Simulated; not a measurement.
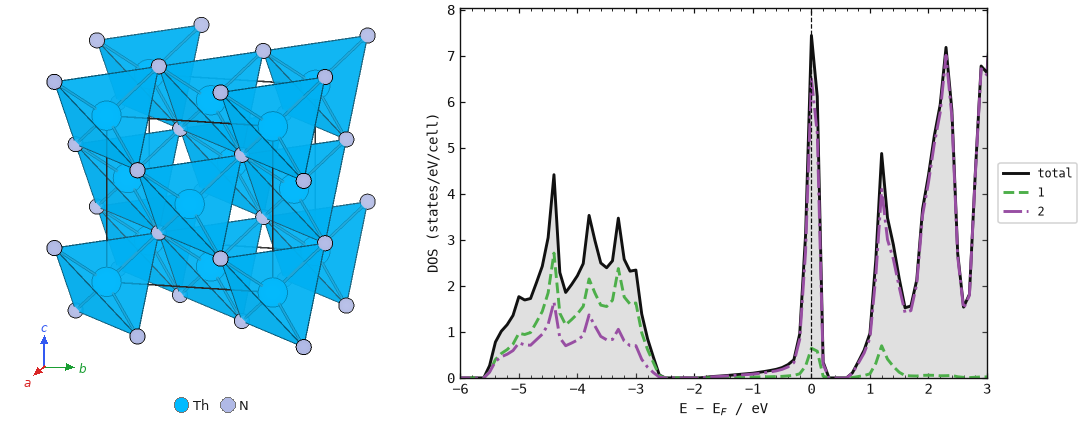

Density of states, beside the structure. Energies are counted from the Fermi level. The partial curves are projected on Löwdin-orthogonalised atomic shells.

The material is ThN, space group F-43m, 2 atoms in the cell, zincblende type; a = 3.93 Å, b = 3.93 Å, c = 3.93 Å, α = 60.00°, β = 60.00°, γ = 60.00°.

DFT r2SCAN, scalar-relativistic, plane waves, PAW, no spin polarisation, 10×10×10 k mesh, 500 eV cutoff, Gaussian smearing of 0.05 eV.

The numbered curves are projections. Which is which? The candidates: N, Th.

1 is N; 2 is Th.

What is the density of states at the Fermi level?

It is a metal. The density of states at the Fermi level isn't well fixed here: it changes fast, and within 0.3 eV it runs from 2.5e-15 to 7.4 per eV and cell.

The structure was built from a prototype or by substitution, so it need not be a known phase. The electron count is odd and the run has no spin polarisation, so a magnetic state may lie lower. Spin-orbit coupling is left out, which matters for Th.

Run time: a run of the r2SCAN single point behind this (2 atoms in its input) needed 17 s on 2 threads of Arm Neoverse V2, with a peak memory of 0.47 GiB. Command: `dft run input.yaml --threads 2 --pin off --max-ram 3072MiB --backend cpu --events-out ev --progress --plain --runs-dir out`. The host was shared with other jobs. The program was a development build.
